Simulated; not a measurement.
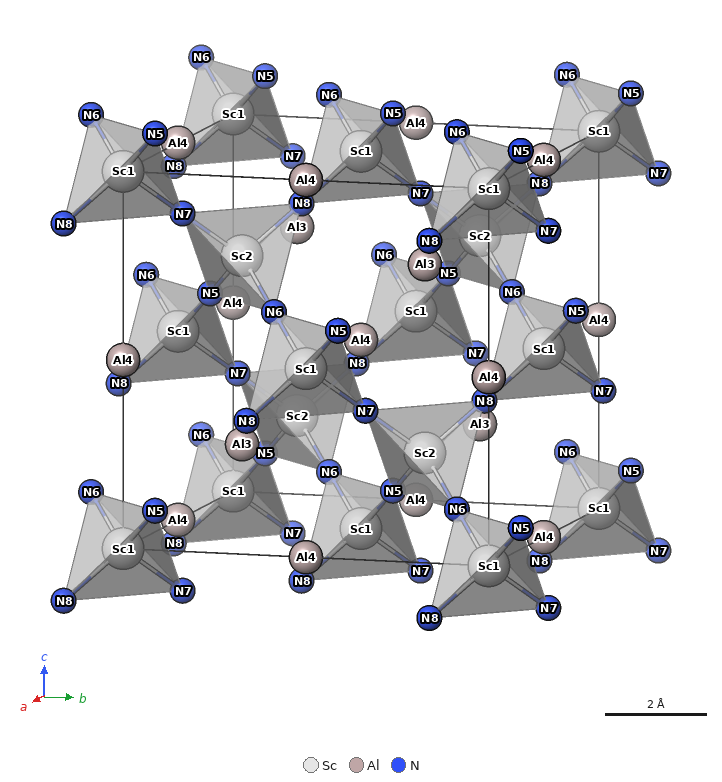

Figure 1. The input geometry of the first run (polyhedral view of the cell 4 times as large as that of the calculation, set on its symmetry axes, seen slightly off an axis; polyhedra are completed across the faces of the cell; atoms are numbered from 1 in the order of the input). An atom can appear more than once, as a periodic image.

# What a change does: single-point calculation on ScAlN$_{2}$

System: ScAlN$_{2}$ (Fd-3m, 8 atoms in the cell).
Method of the first run: DFT PBE, scalar-relativistic, plane waves, PAW, spin-polarised.

The structure was made by a generator, so it may or may not be a known phase. Text and figures count atoms from 1; the logs count them from 0 in places.

The input, the first run:
```yaml
crystal:
  lattice:
    - [0.0, 3.80710771, 3.80710771]
    - [3.80710771, 0.0, 3.80710771]
    - [3.80710771, 3.80710771, 0.0]
  atoms:
    - { symbol: Sc, position: [0.0, 0.0, 0.0] }
    - { symbol: Sc, position: [0.25, 0.25, 0.25] }
    - { symbol: Al, position: [0.75, 0.75, 0.75] }
    - { symbol: Al, position: [0.5, 0.5, 0.5] }
    - { symbol: "N", position: [0.125, 0.125, 0.125], spin: 1.0 }
    - { symbol: "N", position: [0.125, 0.125, 0.625], spin: 1.0 }
    - { symbol: "N", position: [0.125, 0.625, 0.125], spin: 1.0 }
    - { symbol: "N", position: [0.625, 0.125, 0.125], spin: 1.0 }
basis:
  ecutwfc: 420
kpoints:
  mp_grid: { grid: [4, 4, 4] }
hamiltonian:
  xc: pbe
scf:
  occupations: { method: gaussian, width: 0.1 }
  lower_state_search: "off"
output:
  forces: true
  stress: true
  eigenvalues: true
  populations: true
magnetization:
  spin_polarized: true
```

Launched with:
```bash
dft run input.yaml --threads 1 --pin off --max-ram 2560MiB --backend cpu --events-out ev --progress --plain --runs-dir out
```

Hardware: 1 thread of Arm Neoverse V2, 24 GiB of memory available, shared host.

Output, shortened to warnings, some set-up lines, iterations and results (the first run):
```
Basis set: ecut = 420 eV, 2109 PW (Γ), exchange–correlation on 72×72×72 points (8 copies of the dense FFT grid, shifted against one another)
Symmetry: 48 space group operations
k-points: 8 of 64
Initial density: superposition of atomic densities (chi_scale 0.1, normalization cell, long waves kept (reshape's long-wave potential 0.01 eV rms))
[...]
SCF iter   1: F=—  HF=-6879.230919 eV  |F-HF|=—  |Δ(HF+E_count)|=         —  Δρ=1.23e-1 (↑6.68e-2 ↓1.23e-1)  dr2=8.78e1  dr2_m=1.39e0  M=0.304 μB ∫|m|=1.090 μB  β_m=0.30  …
SCF iter   2: F=—  HF=-6867.146552 eV  |F-HF|=—  |Δ(HF+E_count)|=    1.21e1  Δρ=5.94e-2 (↑4.38e-2 ↓5.94e-2)  dr2=3.20e1  dr2_m=1.52e-1  M=1.762 μB ∫|m|=1.871 μB  β_m=0.30  …
SCF iter   3: F=—  HF=-6861.779946 eV  |F-HF|=—  |Δ(HF+E_count)|=    5.37e0  Δρ=2.53e-2 (↑2.12e-2 ↓2.53e-2)  dr2=9.08e-1  dr2_m=1.01e-1  M=2.298 μB ∫|m|=2.337 μB  β_m=0.30  …
SCF iter   4: F=—  HF=-6861.573546 eV  |F-HF|=—  |Δ(HF+E_count)|=   2.06e-1  Δρ=1.47e-2 (↑9.57e-3 ↓1.47e-2)  dr2=3.10e-1  dr2_m=6.20e-2  M=2.418 μB ∫|m|=2.433 μB  β_m=1.00  …
SCF iter   5: F=—  HF=-6861.551024 eV  |F-HF|=—  |Δ(HF+E_count)|=   2.25e-2  Δρ=7.46e-3 (↑5.64e-3 ↓7.46e-3)  dr2=8.08e-2  dr2_m=2.55e-2  M=2.653 μB ∫|m|=2.668 μB  β_m=1.00  …
[... 8 lines ...]
SCF iter  14: F=—  HF=-6861.611875 eV  |F-HF|=—  |Δ(HF+E_count)|=   2.72e-4  Δρ=1.23e-4 (↑1.23e-4 ↓1.04e-4)  dr2=9.09e-7  dr2_m=1.28e-5  M=3.417 μB ∫|m|=3.457 μB  β_m=0.95  …
SCF iter  15: F=—  HF=-6861.611900 eV  |F-HF|=—  |Δ(HF+E_count)|=   2.48e-5  Δρ=3.01e-5 (↑1.62e-5 ↓3.01e-5)  dr2=1.66e-6  dr2_m=2.23e-7  M=3.445 μB ∫|m|=3.486 μB  β_m=0.85  …
SCF iter  16: F=-6861.611900 eV  HF=-6861.611900 eV  |F-HF|=2.57e-8  |Δ(HF+E_count)|=   2.08e-7  Δρ=7.98e-6 (↑7.26e-6 ↓7.98e-6)  dr2=3.07e-8  dr2_m=5.27e-8  M=3.448 μB …
SCF iter  17: F=-6861.611900 eV  HF=-6861.611900 eV  |F-HF|=2.54e-9  |Δ(HF+E_count)|=   5.54e-8  Δρ=2.49e-6 (↑1.45e-6 ↓2.49e-6)  dr2=5.92e-9  dr2_m=2.79e-9  M=3.449 μB …
SCF 1 converged in 17 iterations: F = -6861.611900 eV  dr2 = 5.92e-9
SCF converged after 17 iterations
Magnetization: 3.4486 μB (25.7243 up, 22.2757 down)
Absolute magnetization: 3.4931 μB (∫|ρ↑−ρ↓|, with the PAW one-centre terms)
Spin contamination: 0.0361 ħ² per cell (⟨S²⟩ above its minimum at these occupations)
Per-site moments (μB) at R_I (Å): [(0.21965023489200758, 0.6800169733094924), (0.2196502348920074, 0.6800169733094923), (-0.007182310592017795, 1.3021333679618525), (-0.007182310592018099, 1.3021333679618525), (0.5061600345296418, 0.6800169733094924), (0.506160034529641, 0.6800169733094923), …
Free energy (F): -6861.611900 eV
Harris-Foulkes:  -6861.611900 eV  (|F-HF|=2.54e-9)
Internal energy: -6861.577529 eV  (E = F + TS)
E sigma→0 (E₀):  -6861.594714 eV
Entropy (-TS):   -0.034371 eV (-4.296 meV/atom)
Fermi energy:    7.021594 eV
--- Per-component energies (eV) ---
  E_band       = -283.296098
  E_kinetic    = 1140.746739
  E_local      = -4167.796404  (includes V_loc(G=0)·N_el)
  E_nonlocal   = 403.118439
  E_hartree    = 1652.885924
  E_xc         = -535.819978
  E_vxc        = -631.437486  (∫ρ·V_xc dr)
  E_paw        = -3366.464814  (= ΣΔE_a)
  E_vpaw       = -333.695133  (= ΣTr[D̂ρ^β])
  E_aug_tail   = 0.000396  (compensation charges beyond the density's cutoff)
  E_ewald      = -1988.247830
  E_smearing   = -0.034371  (= −TS)
  E_closure    = 0.000000  (closes the sum)
  Σ components = -6861.611900   (vs F -6861.611900, Δ=0.00e0)
--- Forces (eV/Å), atoms counted from 1 ---
  atom   1  Sc     0.00000000    -0.00000000    -0.00000000
  atom   2  Sc     0.00000000    -0.00000000     0.00000000
  atom   3  Al     0.00000000    -0.00000000     0.00000000
  atom   4  Al     0.00000000    -0.00000000    -0.00000000
  atom   5  N      0.00000000    -0.00000000    -0.00000000
  atom   6  N      0.00000000    -0.00000000     0.00000000
  atom   7  N      0.00000000    -0.00000000    -0.00000000
  atom   8  N      0.00000000    -0.00000000    -0.00000000
  max |Σ_I F_I| component: 3.70e-17 eV/Å
--- Stress (GPa, compression-positive) ---
       67.474613       0.000000      -0.000000
        0.000000      67.474613       0.000000
        0.000000      -0.000000      67.474613
  P = ⅓ Tr σ = 67.4746 GPa (674.746 kbar)
--- Löwdin populations: 8 sites ---
  site symbol       q [e]    m [muB]
     0     Sc     10.8080     0.2731
     1     Sc     10.8080     0.2731
     2     Al      2.5641    -0.0182
     3     Al      2.5641    -0.0182
     4      N      5.2781     0.7306
     5      N      5.2781     0.7306
     6      N      5.2781     0.7306
     7      N      5.2781     0.7306
  spilling = 0.002983 (of n_electrons = 48.000000)
```

The input of the second run differs as follows (lines with − go, lines with + come):
```diff
-    - { symbol: "N", position: [0.125, 0.125, 0.125], spin: 1.0 }
-    - { symbol: "N", position: [0.125, 0.125, 0.625], spin: 1.0 }
-    - { symbol: "N", position: [0.125, 0.625, 0.125], spin: 1.0 }
-    - { symbol: "N", position: [0.625, 0.125, 0.125], spin: 1.0 }
+    - { symbol: "N", position: [0.125, 0.125, 0.125] }
+    - { symbol: "N", position: [0.125, 0.125, 0.625] }
+    - { symbol: "N", position: [0.125, 0.625, 0.125] }
+    - { symbol: "N", position: [0.625, 0.125, 0.125] }
-  populations: true
-magnetization:
-  spin_polarized: true
```

Predict how the results change.

With the same functional and potentials, the second run lies 18.8 meV per atom higher. The pressure goes from 67.47 to 67.79 GPa. The SCF takes 9 iterations against 17. On the same kind of shared host the second run took about 0.28 times as long. The two runs start from different initial densities, which also moves the count.

Output, shortened to warnings, some set-up lines, iterations and results (the second run):
```
Basis set: ecut = 420 eV, 2109 PW (Γ), exchange–correlation on 72×72×72 points (8 copies of the dense FFT grid, shifted against one another)
Symmetry: 48 space group operations
k-points: 8 of 64
Initial density: superposition of atomic densities (neutral atoms: chi_scale 0, normalization atom), corrected by the library's trained network
[...]
SCF iter   1: F=—  HF=-6862.516648 eV  |F-HF|=—  |Δ(HF+E_count)|=         —  Δρ=4.90e-2  dr2=5.15e0  ethr=1.77e-3  ⟨swp⟩=7.9  Hψ=1184  notcnv=0
SCF iter   2: F=—  HF=-6861.887999 eV  |F-HF|=—  |Δ(HF+E_count)|=   6.29e-1  Δρ=2.42e-2  dr2=1.73e0  ethr=1.77e-3  ⟨swp⟩=3.2  Hψ=483  notcnv=0  defer=11
SCF iter   3: F=—  HF=-6861.527238 eV  |F-HF|=—  |Δ(HF+E_count)|=   3.61e-1  Δρ=7.07e-3  dr2=2.22e-1  ethr=1.77e-3  ⟨swp⟩=3.0  Hψ=383  notcnv=0  defer=11
SCF iter   4: F=—  HF=-6861.462599 eV  |F-HF|=—  |Δ(HF+E_count)|=   6.46e-2  Δρ=2.25e-3  dr2=6.68e-3  ethr=4.62e-4  ⟨swp⟩=2.2  Hψ=423  notcnv=0  defer=13
SCF iter   5: F=—  HF=-6861.461750 eV  |F-HF|=—  |Δ(HF+E_count)|=   8.49e-4  Δρ=7.21e-4  dr2=4.41e-4  ethr=1.39e-5  ⟨swp⟩=2.9  Hψ=408  notcnv=0  defer=13
SCF iter   6: F=—  HF=-6861.461728 eV  |F-HF|=—  |Δ(HF+E_count)|=   2.22e-5  Δρ=2.77e-4  dr2=6.47e-5  ethr=9.19e-7  ⟨swp⟩=2.0  Hψ=363  notcnv=0  defer=13
SCF iter   7: F=—  HF=-6861.461602 eV  |F-HF|=—  |Δ(HF+E_count)|=   1.26e-4  Δρ=9.14e-5  dr2=9.47e-6  ethr=1.35e-7  ⟨swp⟩=1.2  Hψ=269  notcnv=0  defer=13
SCF iter   8: F=—  HF=-6861.461601 eV  |F-HF|=—  |Δ(HF+E_count)|=   1.03e-6  Δρ=1.22e-5  dr2=2.39e-7  ethr=1.97e-8  ⟨swp⟩=2.5  Hψ=321  notcnv=0  defer=13
SCF iter   9: F=-6861.461601 eV  HF=-6861.461601 eV  |F-HF|=4.74e-9  |Δ(HF+E_count)|=   6.09e-9  Δρ=2.80e-6  dr2=8.37e-9  ethr=2.08e-10  ⟨swp⟩=10.4  Hψ=1038  notcnv=0
SCF 1 converged in 9 iterations: F = -6861.461601 eV  dr2 = 8.37e-9
SCF converged after 9 iterations
Free energy (F): -6861.461601 eV
Harris-Foulkes:  -6861.461601 eV  (|F-HF|=4.74e-9)
Internal energy: -6861.415847 eV  (E = F + TS)
E sigma→0 (E₀):  -6861.438724 eV
Entropy (-TS):   -0.045754 eV (-5.719 meV/atom)
Fermi energy:    7.267679 eV
--- Per-component energies (eV) ---
  E_band       = -279.059624
  E_kinetic    = 1138.887382
  E_local      = -4171.961221  (includes V_loc(G=0)·N_el)
  E_nonlocal   = 404.435052
  E_hartree    = 1656.734634
  E_xc         = -535.122697
  E_vxc        = -630.561183  (∫ρ·V_xc dr)
  E_paw        = -3366.141563  (= ΣΔE_a)
  E_vpaw       = -333.334081  (= ΣTr[D̂ρ^β])
  E_aug_tail   = 0.000395  (compensation charges beyond the density's cutoff)
  E_ewald      = -1988.247830
  E_smearing   = -0.045754  (= −TS)
  E_closure    = -0.000000  (closes the sum)
  Σ components = -6861.461601   (vs F -6861.461601, Δ=0.00e0)
--- Forces (eV/Å), atoms counted from 1 ---
  atom   1  Sc    -0.00000000    -0.00000000     0.00000000
  atom   2  Sc    -0.00000000     0.00000000     0.00000000
  atom   3  Al     0.00000000     0.00000000     0.00000000
  atom   4  Al    -0.00000000     0.00000000     0.00000000
  atom   5  N      0.00000000     0.00000000     0.00000000
  atom   6  N      0.00000000    -0.00000000     0.00000000
  atom   7  N      0.00000000    -0.00000000     0.00000000
  atom   8  N      0.00000000     0.00000000    -0.00000000
  max |Σ_I F_I| component: 1.90e-16 eV/Å
--- Stress (GPa, compression-positive) ---
       67.788168      -0.000000      -0.000000
        0.000000      67.788168       0.000000
       -0.000000       0.000000      67.788168
  P = ⅓ Tr σ = 67.7882 GPa (677.882 kbar)
```

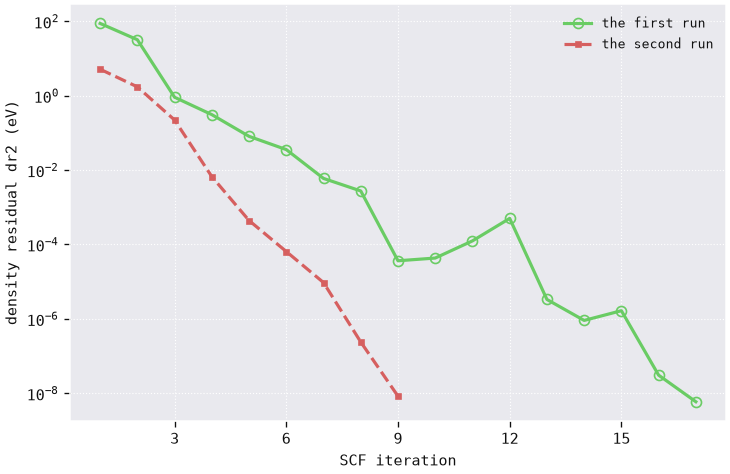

Figure 2. Convergence of the two runs: density residual dr2 against the SCF iteration. The first run takes 17 iterations in all, and the second run takes 9.

The two runs side by side:

```tsv
quantity	the first run	the second run
outcome	converged	converged
free energy per atom (eV)	−857.7015	−857.6827
energy per atom, smearing taken to zero (eV)	−857.6993	−857.6798
gap on the mesh (eV)	0.00	0.00
net moment of the cell (μB)	3.45	–
absolute moment of the cell (μB)	3.49	–
pressure (GPa)	67.47	67.79
largest force (eV/Å)	0.000	0.000
SCF iterations	17	9
irreducible k-points	8	8
plane waves at Γ	2109	2109
wall time (shared host)	7.4 s	2.1 s
```

For the first run: The cell is under a pressure of 67 GPa at this level, so it is not at its volume of zero pressure. For the second run: The cell is under a pressure of 68 GPa at this level, so it is not at its volume of zero pressure.
